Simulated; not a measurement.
# A series of single points on Mo

System: Mo (P6₃/mmc, 4 atoms in the cell).
Method: DFT, BLYP, plane waves (420 eV) with PAW, scalar-relativistic, no spin polarisation.

The 6 runs differ only in the geometry, by an even scaling of the cell at fixed fractional positions.

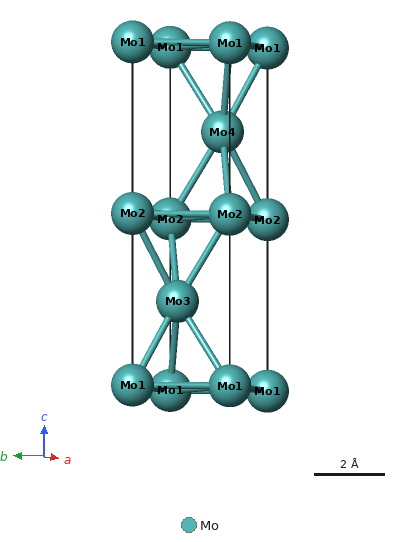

Figure 1. The structure of run 4 (ball-and-stick view of the cell of the calculation, seen at an oblique angle; atoms are numbered from 1 in the order of the input).

**Input of run 4**
```yaml
crystal:
  lattice:
    - [2.8417013883, 0.0, 0.0]
    - [-1.4208506942, 2.4609855923, 0.0]
    - [0.0, 0.0, 9.9544640957]
  atoms:
    - { symbol: Mo, position: [0.0, 0.0, 1.0] }
    - { symbol: Mo, position: [1.0, 0.0, 0.5] }
    - { symbol: Mo, position: [0.3333333333, 0.6666666667, 0.25] }
    - { symbol: Mo, position: [0.6666666667, 0.3333333333, 0.75] }
hamiltonian:
  xc: blyp
  pseudopotentials:
    kind: paw
    paw:
      Mo: "pseudopotentials/Mo.paw"
basis:
  ecutwfc: 420
  fft_grid_basis: typed
kpoints:
  mp_grid: { grid: [14, 14, 4], shift: [0, 0, 0] }
magnetization:
  spin_polarized: false
scf:
  occupations: { method: fermi_dirac, width: 0.1 }
  lower_state_search: "off"
output:
  stress: true
```

Command:
```bash
dft run input.yaml --threads 2 --pin off --max-ram 5120MiB --backend cpu --events-out ev --progress --plain --runs-dir out
```

Run 2 differs from it as follows:
```diff
-    - [2.8417013883, 0.0, 0.0]
-    - [-1.4208506942, 2.4609855923, 0.0]
-    - [0.0, 0.0, 9.9544640957]
+    - [2.7279093569, 0.0, 0.0]
+    - [-1.3639546785, 2.3624388023, 0.0]
+    - [0.0, 0.0, 9.5558512451]
```

**Results, with one run withheld**

```csv
run,volume per atom (Å³),"free energy per atom, from the lowest run given (meV)",pressure (GPa)
1,14.726,185.26,35.80
2,15.396,?,?
3,16.065,3.04,9.61
4,17.404,0.00,−7.68
5,18.073,45.66,−13.95
6,18.743,114.90,−19.01
```

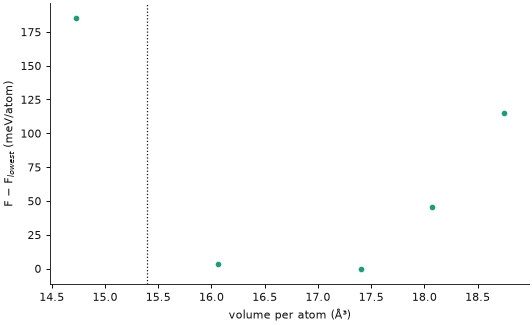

Figure 2. Free energy per atom of the runs given; the dotted line marks run 2.

Estimate the energy of run 2 from the others.

A cubic polynomial in V^(−2/3) (the Birch–Murnaghan form), fitted to the 5 runs given, misses them by at most 0.06 meV per atom. With x = V^(−2/3) − 0.15187 Å⁻², it reads F = −15.44 − 2040.9 x + 1.073e+06 x² + 7.8886e+05 x³ (meV per atom). At run 2 it gives 66.68 meV per atom, and the run itself gives 66.89. The slope of the fit gives a pressure −dF/dV of 21.33 GPa there, and the run prints 21.36 GPa. The fit has its minimum at 16.739 Å³ per atom, where V d²F/dV² gives 214 GPa. Cell shape and fractional positions are held, so this is the stiffness under even scaling; the relaxed bulk modulus wasn't computed.

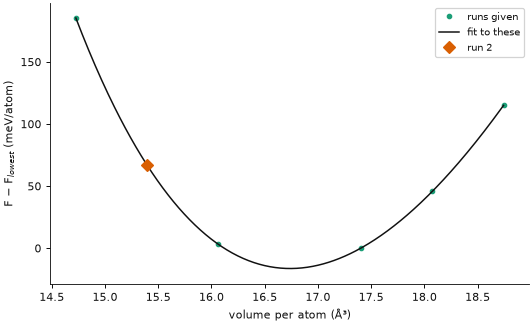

Figure 3. The fit and the withheld run.

**Output, shortened to warnings, some set-up lines, iterations and results (run 2)**
```
Basis set: ecut = 420 eV, 1201 PW (Γ), exchange–correlation on 40×40×128 points (8 copies of the dense FFT grid, shifted against one another)
Symmetry: 24 space group operations
k-points: 72 of 784
Initial density: superposition of atomic densities (neutral atoms: chi_scale 0, normalization atom), corrected by the library's trained network
[...]
SCF iter   1: F=—  HF=-19874.549844 eV  |F-HF|=—  |Δ(HF+E_count)|=         —  Δρ=1.61e-2  dr2=1.98e-1  ethr=1.77e-3  ⟨swp⟩=5.0  Hψ=8831  notcnv=0
SCF iter   2: F=—  HF=-19874.509597 eV  |F-HF|=—  |Δ(HF+E_count)|=   4.02e-2  Δρ=8.74e-3  dr2=5.56e-2  ethr=3.53e-4  ⟨swp⟩=2.4  Hψ=3580  notcnv=0
SCF iter   3: F=—  HF=-19874.495694 eV  |F-HF|=—  |Δ(HF+E_count)|=   1.39e-2  Δρ=1.62e-3  dr2=1.29e-3  ethr=9.94e-5  ⟨swp⟩=2.3  Hψ=4061  notcnv=0
SCF iter   4: F=—  HF=-19874.495760 eV  |F-HF|=—  |Δ(HF+E_count)|=   6.65e-5  Δρ=2.47e-4  dr2=2.82e-5  ethr=2.29e-6  ⟨swp⟩=2.1  Hψ=3268  notcnv=0
SCF iter   5: F=—  HF=-19874.495792 eV  |F-HF|=—  |Δ(HF+E_count)|=   3.13e-5  Δρ=5.93e-5  dr2=1.84e-6  ethr=5.04e-8  ⟨swp⟩=2.0  Hψ=3321  notcnv=0
SCF iter   6: F=-19874.495793 eV  HF=-19874.495793 eV  |F-HF|=2.22e-8  |Δ(HF+E_count)|=   8.04e-7  Δρ=1.03e-5  dr2=4.22e-8  ethr=1.79e-10  ⟨swp⟩=3.0  Hψ=9933  notcnv=0
SCF 1 converged in 6 iterations: F = -19874.495793 eV  dr2 = 4.22e-8
SCF converged after 6 iterations
Free energy (F): -19874.495793 eV
Harris-Foulkes:  -19874.495793 eV  (|F-HF|=2.22e-8)
Internal energy: -19874.328718 eV  (E = F + TS)
E sigma→0 (E₀):  -19874.412255 eV
Entropy (-TS):   -0.167074 eV (-41.769 meV/atom)
Fermi energy:    21.690218 eV
--- Per-component energies (eV) ---
  E_band       = -163.009085
  E_kinetic    = 1776.316971
  E_local      = -3127.731369  (includes V_loc(G=0)·N_el)
  E_nonlocal   = 576.871490
  E_hartree    = 1045.066352
  E_xc         = -723.234846
  E_vxc        = -901.530413  (∫ρ·V_xc dr)
  E_paw        = -12873.296388  (= ΣΔE_a)
  E_vpaw       = -577.073100  (= ΣTr[D̂ρ^β])
  E_aug_tail   = 0.000129  (compensation charges beyond the density's cutoff)
  E_ewald      = -6548.674857
  E_core_change = 0.353799  (= ΣΔE_core)
  E_smearing   = -0.167074  (= −TS)
  E_closure    = 0.000000  (closes the sum)
  Σ components = -19874.495793   (vs F -19874.495793, Δ=0.00e0)
--- Stress (GPa, compression-positive) ---
       22.684012       0.000000       0.000000
        0.000000      22.684012       0.000000
        0.000000       0.000000      18.708789
  P = ⅓ Tr σ = 21.3589 GPa (213.589 kbar)
```

Run times: 6 timed runs behind this (BLYP equation of state; inputs of 4 atoms) took 4.2 to 4.8 s of wall time each (median 4.5 s), on 2 threads of Arm Neoverse V1. The hosts were shared, and the program was a development build.
